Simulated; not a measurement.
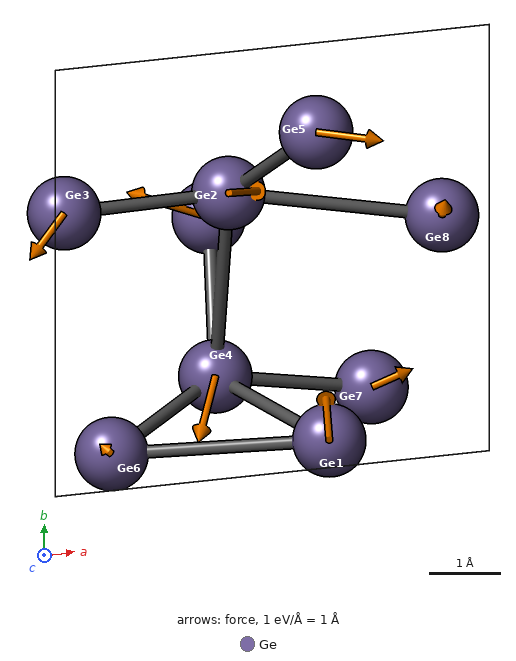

Starting geometry of an amorphous cell of composition Ge (coarse preliminary run) with the computed forces as orange arrows. The picture is a ball-and-stick view of the cell of the calculation, seen along the c axis.

Case: atoms packed at random at 1.08 times the crystal's volume.

The calculation used an electronic-structure code, DFT PBE, scalar-relativistic, plane waves, PAW. Set-up: plane-wave cutoff 420 eV; k-point mesh 2 × 2 × 2; occupations gaussian; smearing width 0.1 eV; mesh shifted by (0.5, 0.5, 0.5); no spin polarisation; cell and atoms relaxed; force threshold 0.04 eV/Å; at most 70 steps.

Q: What follows when this structure is relaxed?

A: It isn't relaxed: the largest force vector, on a Ge atom, is 1.38 eV/Å. The final displacements follow the starting forces only in part (cosine between the two patterns 0.33). After 26 accepted moves (30 points after the start) the energy has fallen by 422 meV per atom. Largest force component: 1.1 eV/Å at the start, 0.01 eV/Å at the end. The pressure goes from −2.75 to −0.11 GPa. The line search rejected the trial steps at points 16, 26, 28 of the run, counted from 0. At 1 point the geometry stayed and the basis and grid were re-selected for the new cell (energy shift of 1.0 meV per atom at most each time). The largest move relative to the cell is that of a Ge atom, 1.91 Å along [−1 −1 0]. Cell: a 6.260 → 5.545 Å (−11.4 %), b 6.064 → 5.576 Å (−8.0 %), c 6.228 → 5.541 Å (−11.0 %), α 93.7° → 92.4°, β 81.9° → 93.0°, γ 84.5° → 84.8°. Volume −26.7 %. Near-neighbour distances that change, for instance: Ge–Ge 6.373 → 3.226 Å, Ge–Ge 5.225 → 2.803 Å, Ge–Ge 5.345 → 3.085 Å, Ge–Ge 4.936 → 2.809 Å. New near contacts form: Ge–Ge (3.52 → 2.78 Å). Bond angles that change, for instance: Ge–Ge–Ge 128.6° → 79.2°, Ge–Ge–Ge 110.7° → 76.1°, Ge–Ge–Ge 75.8° → 107.9°. Cost: 2 min on 2 threads of Arm Neoverse V2 (shared host), peak memory 0.51 GiB.

Limits of the set-up: the k-point mesh may be coarse for a cell with partly filled bands; the periodic images lie only 6.1 Å apart, so the values are limited by the cell's size.
